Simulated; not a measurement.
**Ga: single-point calculation**

System: Ga (8 atoms in the cell).
Method: DFT, PBE, plane waves, PAW, no spin polarisation.

The structure was made by a generator, so it may or may not be a known phase. Figures and captions count atoms from 1; the log counts them from 0 in places.

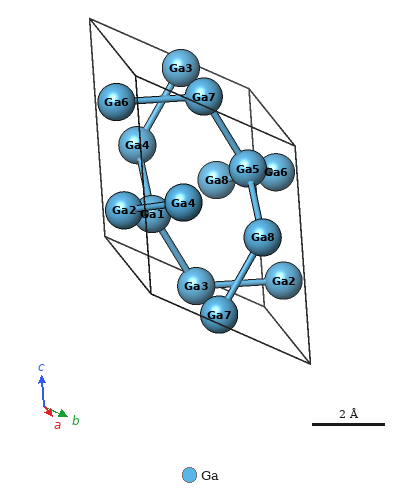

**Figure 1.** The input geometry (ball-and-stick view of the cell of the calculation, seen slightly off an axis; atoms are numbered from 1 in the order of the input). An atom can appear more than once, as a periodic image.

## Results in brief

| quantity | value |
| --- | --- |
| outcome | converged |
| space group (tolerance 0.01 Å) | Ia-3 (206) |
| electrons treated | 104 |
| free energy | −30262.5404 eV |
| Fermi energy | 7.299 eV |
| gap on the k-point mesh | none (metallic) |
| pressure | 0.05 GPa |
| largest force (length of the vector) | 0.004 eV/Å |
| hardware | 1 thread of Intel Xeon @ 2.50GHz (Skylake/Cascade Lake), 189 GiB of memory available, shared host |
| wall time | 86 s |
| peak memory | 0.59 GiB |

## Notes

Settings noted for this run: scf.mixing.algorithm set to anderson; scf.mixing.beta set to 0.7; scf.mixing.ndim set to 2.

## The input
```yaml
crystal:
  lattice:
    - [-3.55262362, 3.55262362, 3.55262362]
    - [3.55262362, -3.55262362, 3.55262362]
    - [3.55262362, 3.55262362, -3.55262362]
  atoms:
    - { symbol: Ga, position: [0.2484183037, 0.2484183037, 0.2484183037] }
    - { symbol: Ga, position: [0.5, 0.0, 0.2515816963] }
    - { symbol: Ga, position: [0.2515816963, 0.5, 0.0] }
    - { symbol: Ga, position: [0.0, 0.2515816963, 0.5] }
    - { symbol: Ga, position: [0.7515816963, 0.7515816963, 0.7515816963] }
    - { symbol: Ga, position: [0.5, 0.0, 0.7484183037] }
    - { symbol: Ga, position: [0.7484183037, 0.5, 0.0] }
    - { symbol: Ga, position: [0.0, 0.7484183037, 0.5] }
basis:
  ecutwfc: 420
kpoints:
  mp_grid: { grid: [8, 8, 8] }
hamiltonian:
  xc: pbe
scf:
  occupations: { method: gaussian, width: 0.1 }
  mixing: { algorithm: anderson, beta: 0.7, ndim: 2 }
output:
  forces: true
  eigenvalues: true
  stress: true
```

Launched with:
```bash
dft run input.yaml --threads 1 --pin off --max-ram 2560MiB --backend cpu --events-out ev --progress --plain --runs-dir out
```

## Output
```
Engine: dft, x86_64-unknown-linux-gnu
Pseudopotentials: kind: paw
Pseudopotential: Ga, paw, valence charge 13, recommended cutoff 420 eV (normal), Ga.paw
Functional definition: PBE
  parameter kappa = 0.804
  parameter beta = 0.06672455060314922
  exchange = pbe_x(kappa = kappa, mu = beta*pi^2/3)
  correlation = pbe_c(beta = beta)
Crystal: 8 atoms, lattice volume = 179.353 Å³
Basis set: ecut = 420 eV, 3511 PW (Γ), exchange–correlation on 90×90×90 points (8 copies of the dense FFT grid, shifted against one another)
Bands: 63, of which v1, the nominal top of the filled ones, is band 52 counted from 1 (51 counted from 0)
Symmetry: 24 space group operations
Space group: Ia-3 (ITA 206), of the structure as read, at distance tolerance 5.6e-5 Å
k-points: 35 of 512
Non-local potential: Ga, projectors of the file, l = 0: 2, l = 1: 2, l = 2: 3, l = 3: 1
PAW form: soft (Blöchl's): semilocal exchange-correlation on the pseudo side does not see the compensation charge
PAW one-centre angular grid: Ga, 590 points (default); XC on 64 Gauss nodes
Initial density: superposition of atomic densities (neutral atoms: chi_scale 0, normalization atom), corrected by the library's trained network
Initial wavefunctions: pseudopotential atomic-orbital guess
Functional: x = pbe(κ = 0.804, μ = 0.2195149727645171), c = pbe(β = 0.06672455060314922)
SCF iter   1: F=—  HF=-30262.544764 eV  |F-HF|=—  |Δ(HF+E_count)|=         —  Δρ=1.54e-3  dr2=2.81e-3  ethr=1.77e-3  ⟨swp⟩=6.0  Hψ=7806  notcnv=0  defer=21
preconditioner: auto → Kerker (q_TF=auto, 2.491 Å⁻¹)  [metal: Δε(μ)=0.011 eV  Ē_g=15.362 eV  σ=0.100 eV  W_gap=0.06  n_scr=42 (ndim 2)  ℏωp=28.3 eV  f_vac=0.000  D(μ)=3.67/eV (n_scr^D=18)]
SCF iter   2: F=—  HF=-30262.540915 eV  |F-HF|=—  |Δ(HF+E_count)|=   3.85e-3  Δρ=8.89e-4  dr2=7.01e-4  ethr=2.70e-6  ⟨swp⟩=2.0  Hψ=4323  notcnv=0  defer=26  κ⁻¹=1.0e0(r=1)
SCF iter   3: F=—  HF=-30262.540339 eV  |F-HF|=—  |Δ(HF+E_count)|=   5.76e-4  Δρ=3.59e-4  dr2=1.79e-4  ethr=6.74e-7  ⟨swp⟩=2.0  Hψ=3883  notcnv=0  defer=26  κ⁻¹=1.0e0(r=1)
SCF iter   4: F=—  HF=-30262.540316 eV  |F-HF|=—  |Δ(HF+E_count)|=   2.38e-5  Δρ=2.01e-4  dr2=5.13e-5  ethr=1.72e-7  ⟨swp⟩=2.0  Hψ=3781  notcnv=0  defer=26  κ⁻¹=1.0e0(r=1)
SCF iter   5: F=—  HF=-30262.540373 eV  |F-HF|=—  |Δ(HF+E_count)|=   5.69e-5  Δρ=9.63e-5  dr2=1.41e-5  ethr=4.93e-8  ⟨swp⟩=2.0  Hψ=3880  notcnv=0  defer=26  κ⁻¹=1.0e0(r=1)
SCF iter   6: F=—  HF=-30262.540378 eV  |F-HF|=—  |Δ(HF+E_count)|=   5.36e-6  Δρ=8.02e-5  dr2=7.19e-6  ethr=1.36e-8  ⟨swp⟩=2.0  Hψ=3883  notcnv=0  defer=26  κ⁻¹=1.0e0(r=1)
SCF iter   7: F=—  HF=-30262.540372 eV  |F-HF|=—  |Δ(HF+E_count)|=   5.95e-6  Δρ=3.09e-5  dr2=1.56e-6  ethr=6.92e-9  ⟨swp⟩=2.0  Hψ=3881  notcnv=0  defer=26  κ⁻¹=1.0e0(r=1)
SCF iter   8: F=—  HF=-30262.540372 eV  |F-HF|=—  |Δ(HF+E_count)|=   1.75e-8  Δρ=1.95e-5  dr2=6.76e-7  ethr=1.50e-9  ⟨swp⟩=2.0  Hψ=3569  notcnv=0  defer=26  κ⁻¹=1.0e0(r=1)
SCF iter   9: F=—  HF=-30262.540372 eV  |F-HF|=—  |Δ(HF+E_count)|=   8.79e-8  Δρ=1.10e-5  dr2=1.85e-7  ethr=6.50e-10  ⟨swp⟩=2.0  Hψ=3877  notcnv=0  defer=26  κ⁻¹=1.0e0(r=1)
SCF iter  10: F=—  HF=-30262.540372 eV  |F-HF|=—  |Δ(HF+E_count)|=   2.77e-8  Δρ=8.00e-6  dr2=1.04e-7  ethr=9.62e-11  ⟨swp⟩=8.1  Hψ=9270  notcnv=0  κ⁻¹=1.0e0(r=1)
SCF iter  11: F=-30262.540372 eV  HF=-30262.540372 eV  |F-HF|=5.63e-9  |Δ(HF+E_count)|=   5.73e-8  Δρ=3.88e-6  dr2=2.82e-8  ethr=9.62e-11  ⟨swp⟩=4.0  Hψ=7779  notcnv=0
SCF 1 converged in 11 iterations: F = -30262.540372 eV  dr2 = 2.82e-8
  greatest PAW one-centre occupation: 0.995 electrons in one spin orbital (limit 2), on the Ga atom at site 7 (counted from 0), in its partial waves of l = 2
```

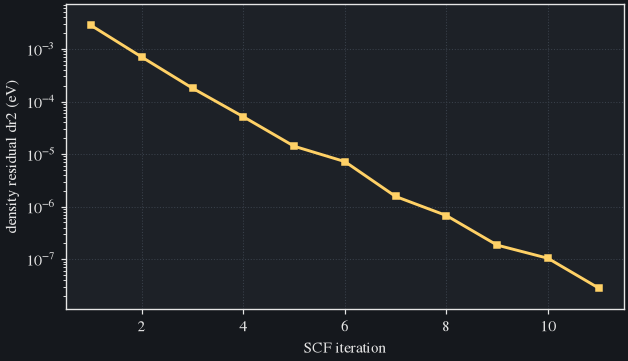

**Figure 2.** Convergence of the self-consistent field: density residual dr2 against the SCF iteration. The residual falls at every step.

```
SCF converged after 11 iterations
Stability not checked: this state was not tested for a lower state beside it, because the mixer in use, unlike msr1, does not test its closes by its own steps (another_mixer; see scf.mixing.algorithm and scf.lower_state_search)
Free energy (F): -30262.540372 eV
Harris-Foulkes:  -30262.540372 eV  (|F-HF|=5.63e-9)
Internal energy: -30262.522063 eV  (E = F + TS)
E sigma→0 (E₀):  -30262.531217 eV
Entropy (-TS):   -0.018309 eV (-2.289 meV/atom)
Fermi energy:    7.299075 eV
--- Per-component energies (eV) ---
  E_band       = -517.181267
  E_kinetic    = 914.873176
  E_local      = -15848.463027  (includes V_loc(G=0)·N_el)
  E_nonlocal   = 3373.820800
  E_hartree    = 7371.568232
  E_xc         = -552.554446
  E_vxc        = -461.698364  (∫ρ·V_xc dr)
  E_paw        = -15880.670182  (= ΣΔE_a)
  E_vpaw       = -3238.851265  (= ΣTr[D̂ρ^β])
  E_aug_tail   = -0.000845  (compensation charges beyond the density's cutoff)
  E_ewald      = -9641.095771
  E_smearing   = -0.018309  (= −TS)
  E_closure    = -0.000000  (closes the sum)
  Σ components = -30262.540372   (vs F -30262.540372, Δ=0.00e0)
--- Forces (eV/Å), atoms counted from 1 ---
  atom   1  Ga     0.00205294     0.00205294     0.00205294
  atom   2  Ga    -0.00205294    -0.00205294     0.00205294
  atom   3  Ga     0.00205294    -0.00205294    -0.00205294
  atom   4  Ga    -0.00205294     0.00205294    -0.00205294
  atom   5  Ga    -0.00205294    -0.00205294    -0.00205294
  atom   6  Ga     0.00205294     0.00205294    -0.00205294
  atom   7  Ga    -0.00205294     0.00205294     0.00205294
  atom   8  Ga     0.00205294    -0.00205294     0.00205294
  max |Σ_I F_I| component: 2.73e-17 eV/Å
--- Stress (GPa, compression-positive) ---
        0.047774      -0.000000       0.000000
       -0.000000       0.047774       0.000000
        0.000000       0.000000       0.047774
  P = ⅓ Tr σ = 0.0478 GPa (0.478 kbar)
--- Band table (eV; the first three rows and the last of 35) ---
  k-point 0: bands = ["-7.6819", "-7.6819", "-7.6633", "-7.6633", "-7.6427", "-7.6427", "-7.6427", "-7.6356", "-7.6290", "-7.6290", "-7.6290", "-7.5246", "-7.4602", "-7.4602", "-7.4602", "-7.4543", "-7.4543", "-7.4543", "-7.4157", "-7.4157", "-7.4157", "-7.3691", "-7.3691", "-7.3653", "-7.3653", "-7.3653", "-7.3238", "-7.3238", "-7.2701", "-7.2701", "-7.2701", "-7.2267", "-7.2267", "-7.2267", "-7.2037", "-7.2037", "-7.2037", "-7.1824", "-7.1824", "-7.1824", "-2.5999", "1.0388", "2.2448", "2.2448", "2.2448", "3.1408", "3.1408", "3.1408", "4.9529", "4.9529", "5.3594", "5.3594", "5.3594", "8.1146", "8.1146", "9.0818", "11.6149", "11.6149", "11.6149", "13.8714", "13.8714", "13.8714", "14.1308"]
  k-point 1: bands = ["-7.6814", "-7.6783", "-7.6646", "-7.6614", "-7.6433", "-7.6402", "-7.6400", "-7.6340", "-7.6258", "-7.6257", "-7.6248", "-7.5299", "-7.4708", "-7.4684", "-7.4615", "-7.4548", "-7.4521", "-7.4475", "-7.4187", "-7.4184", "-7.4144", "-7.3745", "-7.3691", "-7.3667", "-7.3663", "-7.3629", "-7.3295", "-7.3274", "-7.2821", "-7.2798", "-7.2750", "-7.2217", "-7.2217", "-7.2178", "-7.1984", "-7.1975", "-7.1929", "-7.1868", "-7.1800", "-7.1795", "-2.5099", "0.9490", "1.6950", "1.9211", "2.2280", "2.9702", "3.3768", "3.5977", "4.7582", "5.1537", "5.6641", "5.8174", "5.9803", "7.7313", "7.9436", "8.8540", "11.5944", "12.0962", "12.2282", "12.8660", "13.1000", "13.1301", "14.1030"]
  k-point 2: bands = ["-7.6803", "-7.6676", "-7.6665", "-7.6557", "-7.6450", "-7.6346", "-7.6334", "-7.6287", "-7.6198", "-7.6179", "-7.6162", "-7.5459", "-7.4863", "-7.4862", "-7.4640", "-7.4567", "-7.4510", "-7.4335", "-7.4255", "-7.4210", "-7.4095", "-7.3846", "-7.3750", "-7.3745", "-7.3670", "-7.3550", "-7.3420", "-7.3408", "-7.2991", "-7.2923", "-7.2883", "-7.2227", "-7.2124", "-7.1984", "-7.1952", "-7.1876", "-7.1858", "-7.1759", "-7.1721", "-7.1685", "-2.2398", "0.4582", "1.1233", "1.4931", "2.1882", "2.6493", "3.6993", "4.3578", "4.7251", "5.7765", "6.2416", "6.6097", "7.0561", "7.3083", "7.4648", "8.8344", "10.9799", "11.2360", "12.1201", "12.4598", "12.9422", "13.0001", "13.1621"]
  k-point 34: bands = ["-7.6428", "-7.6428", "-7.6428", "-7.6399", "-7.6399", "-7.6399", "-7.6037", "-7.6037", "-7.6037", "-7.6030", "-7.6030", "-7.6030", "-7.4774", "-7.4774", "-7.4737", "-7.4737", "-7.4243", "-7.4243", "-7.4243", "-7.4215", "-7.4215", "-7.4215", "-7.3983", "-7.3983", "-7.3983", "-7.3982", "-7.3982", "-7.3982", "-7.3520", "-7.3428", "-7.2152", "-7.2152", "-7.2152", "-7.2134", "-7.2134", "-7.2134", "-7.1232", "-7.1232", "-7.1231", "-7.1231", "0.2012", "0.2012", "0.2012", "0.2460", "0.2460", "0.2460", "6.5968", "6.5968", "6.5968", "6.6222", "6.6310", "6.6310", "6.6310", "6.7644", "11.3257", "11.3257", "11.3257", "11.4191", "11.4191", "11.4191", "11.5558", "11.5792", "12.8281"]
```

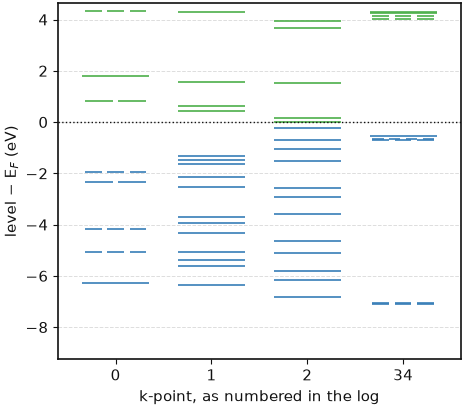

**Figure 3.** Kohn–Sham levels near the Fermi level (dotted) at the few k-points that the log prints; levels within 0.02 eV of each other stand side by side. The system is metallic on the full mesh.
